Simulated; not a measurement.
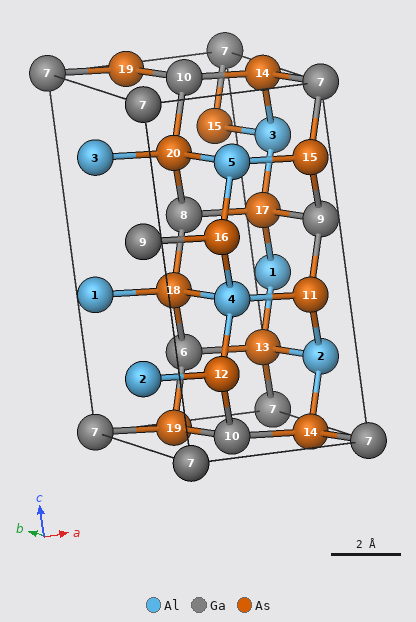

Fig. 1: The structure (ball-and-stick view of the cell of the calculation, set on other vectors, seen slightly off an axis; atoms are numbered from 1 in the order of the input). An atom can appear more than once, as a periodic image.

# Run report: AlGaAs2, density-of-states calculation (part 1 of 2)

- system: AlGaAs2 (P1, 20 atoms in the cell)
- method: DFT PBE, scalar-relativistic, plane waves, PAW, no spin polarisation

The structure was built on a prototype by a generator; it need not be a known phase. It belongs to a series of runs on one base structure; here: elements placed on the zinc blende lattice with unlike neighbours, relaxed. Figures and captions count atoms from 1; the log counts them from 0 in places.

**The program's output**
```
scf.n_extra_bands = 10 over 115 filled bands (N_el = 230.0): the run solves 125 bands
Engine: dft, aarch64-unknown-linux-gnu
Pseudopotentials: kind: paw
Pseudopotential: Al, paw, valence charge 3, recommended cutoff 420 eV (normal), Al.paw
Pseudopotential: Ga, paw, valence charge 13, recommended cutoff 420 eV (normal), Ga.paw
Pseudopotential: As, paw, valence charge 15, recommended cutoff 420 eV (normal), As.paw
Functional definition: PBE
  parameter kappa = 0.804
  parameter beta = 0.06672455060314922
  exchange = pbe_x(kappa = kappa, mu = beta*pi^2/3)
  correlation = pbe_c(beta = beta)
Crystal: 20 atoms, lattice volume = 472.870 Å³
Basis set: ecut = 420 eV, 9245 PW (Γ), exchange–correlation on 96×96×144 points (8 copies of the dense FFT grid, shifted against one another)
Bands: 125, of which v1, the nominal top of the filled ones, is band 115 counted from 1 (114 counted from 0)
Symmetry: 1 space group operations
Space group: P1 (ITA 1), of the structure as read, at distance tolerance 7.8e-5 Å
k-points: 26 of 48 (time reversal used)
Non-local potential: Al, projectors of the file, l = 0: 2, l = 1: 2, l = 2: 1
Non-local potential: Ga, projectors of the file, l = 0: 2, l = 1: 2, l = 2: 3, l = 3: 1
Non-local potential: As, projectors of the file, l = 0: 2, l = 1: 2, l = 2: 3, l = 3: 1
PAW form: soft (Blöchl's): semilocal exchange-correlation on the pseudo side does not see the compensation charge
PAW one-centre angular grid: Al, 110 points (default); XC on 64 Gauss nodes
PAW one-centre angular grid: Ga, 590 points (default); XC on 64 Gauss nodes
PAW one-centre angular grid: As, 590 points (default); XC on 64 Gauss nodes
Initial density: superposition of atomic densities (neutral atoms: chi_scale 0, normalization atom), corrected by the library's trained network
Initial wavefunctions: pseudopotential atomic-orbital guess
Functional: x = pbe(κ = 0.804, μ = 0.2195149727645171), c = pbe(β = 0.06672455060314922)
SCF iter   1: F=—  HF=-70172.296181 eV  |F-HF|=—  |Δ(HF+E_count)|=         —  Δρ=1.71e-3  dr2=2.65e-2  ethr=1.77e-3  ⟨swp⟩=6.1  Hψ=12553  notcnv=0
preconditioner: auto → Resta (q_TF=auto, 2.419 Å⁻¹)  ε∞=4.0  [insulator: Δε(μ)=0.877 eV  Ē_g=11.175 eV  σ=0.020 eV  W_gap=1.00  n_scr=114 (ndim 8)  ℏωp=19.5 eV  f_vac=0.047  D(μ)=0.00/eV (n_scr^D=0)  ε∞_Penn≈4.0]
SCF iter   2: F=—  HF=-70172.285161 eV  |F-HF|=—  |Δ(HF+E_count)|=   1.10e-2  Δρ=9.48e-4  dr2=7.66e-3  ethr=1.15e-5  ⟨swp⟩=2.0  Hψ=5871  notcnv=0  defer=83
SCF iter   3: F=—  HF=-70172.285132 eV  |F-HF|=—  |Δ(HF+E_count)|=   2.87e-5  Δρ=5.95e-4  dr2=1.33e-3  ethr=3.33e-6  ⟨swp⟩=2.0  Hψ=5033  notcnv=0  defer=83
SCF iter   4: F=—  HF=-70172.284100 eV  |F-HF|=—  |Δ(HF+E_count)|=   1.03e-3  Δρ=1.90e-4  dr2=2.38e-4  ethr=5.77e-7  ⟨swp⟩=2.0  Hψ=4857  notcnv=0  defer=83
SCF iter   5: F=—  HF=-70172.284279 eV  |F-HF|=—  |Δ(HF+E_count)|=   1.79e-4  Δρ=7.46e-5  dr2=2.50e-5  ethr=1.04e-7  ⟨swp⟩=2.0  Hψ=6157  notcnv=0  defer=83
SCF iter   6: F=—  HF=-70172.284507 eV  |F-HF|=—  |Δ(HF+E_count)|=   2.29e-4  Δρ=2.71e-5  dr2=4.19e-6  ethr=1.09e-8  ⟨swp⟩=2.0  Hψ=6157  notcnv=0  defer=83
SCF iter   7: F=—  HF=-70172.284508 eV  |F-HF|=—  |Δ(HF+E_count)|=   3.17e-8  Δρ=9.98e-6  dr2=3.47e-7  ethr=1.82e-9  ⟨swp⟩=2.0  Hψ=6157  notcnv=0  defer=83
SCF iter   8: F=-70172.284509 eV  HF=-70172.284509 eV  |F-HF|=9.92e-9  |Δ(HF+E_count)|=   1.08e-6  Δρ=1.24e-6  dr2=7.81e-9  ethr=4.35e-11  ⟨swp⟩=12.3  Hψ=21653  notcnv=0
SCF 1 converged in 8 iterations: F = -70172.284509 eV  dr2 = 7.81e-9
  greatest PAW one-centre occupation: 0.999 electrons in one spin orbital (limit 2), on the As atom at site 18 (counted from 0), in its partial waves of l = 2
```

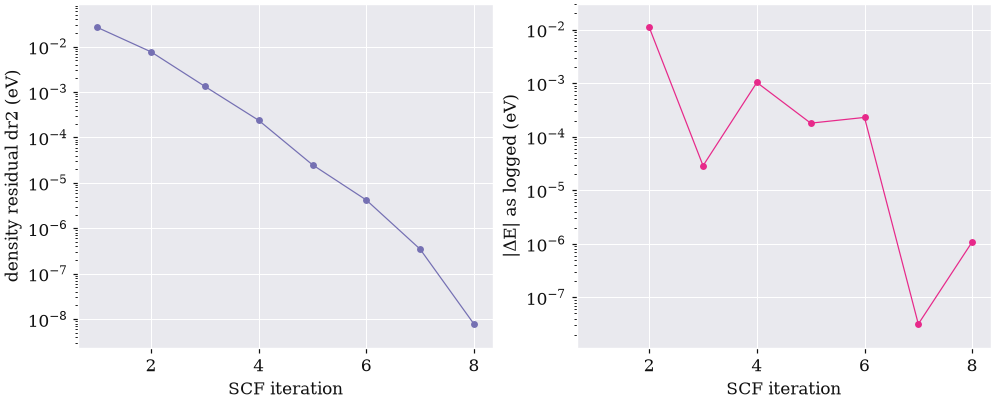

Fig. 2: Convergence of the self-consistent field: density residual dr2 and size of the energy change against the SCF iteration. The residual falls at every step.

```
SCF converged after 8 iterations
Free energy (F): -70172.284509 eV
Harris-Foulkes:  -70172.284509 eV  (|F-HF|=9.92e-9)
Internal energy: -70172.284509 eV  (E = F + TS)
E sigma→0 (E₀):  -70172.284509 eV
Fermi energy:    7.199806 eV
--- Per-component energies (eV) ---
  E_band       = -3033.669171
  E_kinetic    = 1719.228140
  E_local      = -32075.848608  (includes V_loc(G=0)·N_el)
  E_nonlocal   = -4527.984621
  E_hartree    = 16418.108651
  E_xc         = -1331.725683
  E_vxc        = -1221.515821  (∫ρ·V_xc dr)
  E_paw        = -30638.630902  (= ΣΔE_a)
  E_vpaw       = 236.230244  (= ΣTr[D̂ρ^β])
  E_aug_tail   = -0.000515  (compensation charges beyond the density's cutoff)
  E_ewald      = -19735.430970
  E_smearing   = -0.000000  (= −TS)
  E_closure    = 0.000000  (closes the sum)
  Σ components = -70172.284509   (vs F -70172.284509, Δ=0.00e0)
--- Forces (eV/Å), atoms counted from 1 ---
  atom   1  Al    -0.01235000     0.02348110     0.04768272
  atom   2  Al     0.00518029     0.00689753     0.04953278
  atom   3  Al    -0.00038277     0.00964836     0.05589145
  atom   4  Al    -0.00693371     0.01724394     0.05594253
  atom   5  Al    -0.00201067     0.00804433     0.06471592
  atom   6  Ga     0.00521479     0.00465290     0.07635027
  atom   7  Ga    -0.00344771     0.01660268     0.06046176
  atom   8  Ga    -0.00498607     0.00994880     0.06559850
  atom   9  Ga     0.01002703     0.00542722     0.05784721
  atom  10  Ga    -0.00856257     0.01271134     0.06204937
  atom  11  As    -0.01679626     0.00444281    -0.05448302
  atom  12  As     0.01608874    -0.03225869    -0.06174773
  atom  13  As     0.01394034    -0.02251940    -0.06494413
  atom  14  As    -0.00346119     0.00023274    -0.06537536
  atom  15  As    -0.00015317    -0.01294839    -0.05713430
  atom  16  As     0.00197646    -0.02888567    -0.06597425
  atom  17  As     0.02291498    -0.01442028    -0.05137878
  atom  18  As    -0.01325038     0.00285056    -0.05795838
  atom  19  As    -0.01555848     0.00654996    -0.06566694
  atom  20  As     0.01254637    -0.01770430    -0.05140466
  max |Σ_I F_I| component: 4.96e-6 eV/Å
--- Stress (GPa, compression-positive) ---
       -0.275027      -0.519825      -0.065357
       -0.519825      -0.286929       0.004671
       -0.065357       0.004671       0.237090
  P = ⅓ Tr σ = -0.1083 GPa (-1.083 kbar)
--- Band table (eV; the first three rows and the last of 26) ---
  k-point 0: bands = ["-28.0627", "-28.0621", "-28.0399", "-28.0394", "-28.0389", "-28.0006", "-27.9993", "-27.9993", "-27.9981", "-27.9979", "-27.9966", "-27.9932", "-27.9924", "-27.9917", "-27.9913", "-27.9912", "-27.9906", "-27.9899", "-27.9892", "-27.9883", "-27.9876", "-27.9799", "-27.9788", "-27.9773", "-27.9755", "-27.9740", "-27.9728", "-27.9719", "-27.9716", "-27.9712", "-27.9697", "-27.9692", "-27.9689", "-27.9685", "-27.9680", "-27.9675", "-27.9670", "-27.9661", "-27.9650", "-27.9634", "-27.9618", "-27.9613", "-27.9598", "-27.9579", "-27.9562", "-27.9296", "-27.9191", "-27.9190", "-27.9016", "-27.9014", "-7.8294", "-7.8196", "-7.8138", "-7.8101", "-7.8069", "-7.7994", "-7.7968", "-7.7890", "-7.7728", "-7.7628", "-7.7597", "-7.7584", "-7.7530", "-7.7497", "-7.7434", "-7.7264", "-7.7252", "-7.7183", "-7.7170", "-7.7154", "-7.7132", "-7.7099", "-7.7094", "-7.7081", "-7.7050", "-5.2814", "-4.3712", "-4.2316", "-3.8427", "-3.6332", "-3.6029", "-3.2566", "-3.2548", "-3.1996", "-3.1859", "0.6156", "0.6256", "0.6812", "0.9441", "1.1812", "1.3110", "1.4922", "2.3286", "2.7605", "3.3827", "3.4500", "3.5121", "3.5231", "4.2415", "4.2556", "4.2904", "4.3125", "4.4975", "4.5032", "4.6189", "4.6241", "5.3808", "5.3932", "5.7858", "5.8710", "6.0253", "6.1231", "6.7182", "6.7301", "6.7566", "7.6430", "8.1227", "8.6394", "8.7214", "9.4819", "9.6541", "9.7692", "9.9191", "10.5799", "10.6214"]
  k-point 1: bands = ["-28.0627", "-28.0621", "-28.0399", "-28.0394", "-28.0389", "-28.0006", "-27.9993", "-27.9993", "-27.9981", "-27.9979", "-27.9966", "-27.9932", "-27.9924", "-27.9917", "-27.9913", "-27.9913", "-27.9906", "-27.9899", "-27.9892", "-27.9883", "-27.9876", "-27.9799", "-27.9788", "-27.9773", "-27.9755", "-27.9740", "-27.9728", "-27.9719", "-27.9716", "-27.9712", "-27.9697", "-27.9692", "-27.9689", "-27.9685", "-27.9680", "-27.9675", "-27.9670", "-27.9661", "-27.9650", "-27.9634", "-27.9618", "-27.9613", "-27.9598", "-27.9579", "-27.9562", "-27.9296", "-27.9191", "-27.9190", "-27.9016", "-27.9014", "-7.8297", "-7.8195", "-7.8138", "-7.8099", "-7.8070", "-7.8002", "-7.7967", "-7.7875", "-7.7727", "-7.7628", "-7.7605", "-7.7585", "-7.7530", "-7.7497", "-7.7434", "-7.7266", "-7.7252", "-7.7185", "-7.7160", "-7.7151", "-7.7131", "-7.7103", "-7.7101", "-7.7082", "-7.7046", "-5.1618", "-4.8159", "-3.8390", "-3.7482", "-3.6960", "-3.4941", "-3.3721", "-3.3333", "-3.1920", "-3.1858", "0.6140", "0.6239", "0.6668", "0.9610", "1.1632", "1.3114", "1.4877", "1.7551", "3.2286", "3.4707", "3.5449", "3.6318", "3.7928", "3.8606", "3.9212", "4.2676", "4.4029", "4.6507", "4.8980", "5.0234", "5.0466", "5.4055", "5.5128", "5.5217", "5.5493", "5.6491", "5.8217", "6.4016", "6.4619", "6.6666", "8.2952", "8.3846", "8.5259", "8.8663", "9.1060", "9.2267", "9.4145", "9.6834", "10.1904", "10.5904"]
  k-point 2: bands = ["-28.0627", "-28.0621", "-28.0399", "-28.0394", "-28.0389", "-28.0006", "-27.9993", "-27.9993", "-27.9981", "-27.9979", "-27.9966", "-27.9931", "-27.9925", "-27.9917", "-27.9913", "-27.9912", "-27.9906", "-27.9899", "-27.9892", "-27.9883", "-27.9876", "-27.9799", "-27.9788", "-27.9773", "-27.9755", "-27.9741", "-27.9728", "-27.9719", "-27.9716", "-27.9712", "-27.9697", "-27.9691", "-27.9689", "-27.9686", "-27.9680", "-27.9675", "-27.9670", "-27.9661", "-27.9650", "-27.9634", "-27.9618", "-27.9613", "-27.9598", "-27.9579", "-27.9562", "-27.9296", "-27.9191", "-27.9190", "-27.9016", "-27.9014", "-7.8281", "-7.8182", "-7.8133", "-7.8102", "-7.8056", "-7.7975", "-7.7966", "-7.7892", "-7.7742", "-7.7654", "-7.7602", "-7.7575", "-7.7528", "-7.7501", "-7.7457", "-7.7258", "-7.7242", "-7.7181", "-7.7176", "-7.7163", "-7.7127", "-7.7114", "-7.7091", "-7.7079", "-7.7056", "-5.1258", "-4.2470", "-4.1438", "-4.0993", "-3.5933", "-3.5728", "-3.4586", "-3.4255", "-3.2770", "-3.2671", "0.7970", "0.8192", "0.9456", "1.0669", "1.3462", "1.6411", "1.6717", "2.0881", "2.4586", "3.6280", "3.6511", "3.6592", "3.6905", "3.8098", "3.8301", "4.2965", "4.3051", "4.5458", "4.5604", "4.7607", "4.7808", "5.0787", "5.4053", "5.4176", "5.5189", "5.5793", "5.8923", "5.9668", "6.5439", "6.5752", "8.2219", "8.6502", "9.3713", "9.4425", "9.5571", "9.6381", "9.6594", "9.8536", "10.4097", "10.5514"]
```

Timing: the PBE single point behind this (20 atoms in its input) needed 75 s on 4 threads of Arm Neoverse V2, with a peak memory of 2.2 GiB. Launch command: `dft run input.yaml --threads 4 --pin off --max-ram 9216MiB --backend cpu --events-out ev --progress --plain --runs-dir out`. The host was shared, so the time is rough. The program was a development build.
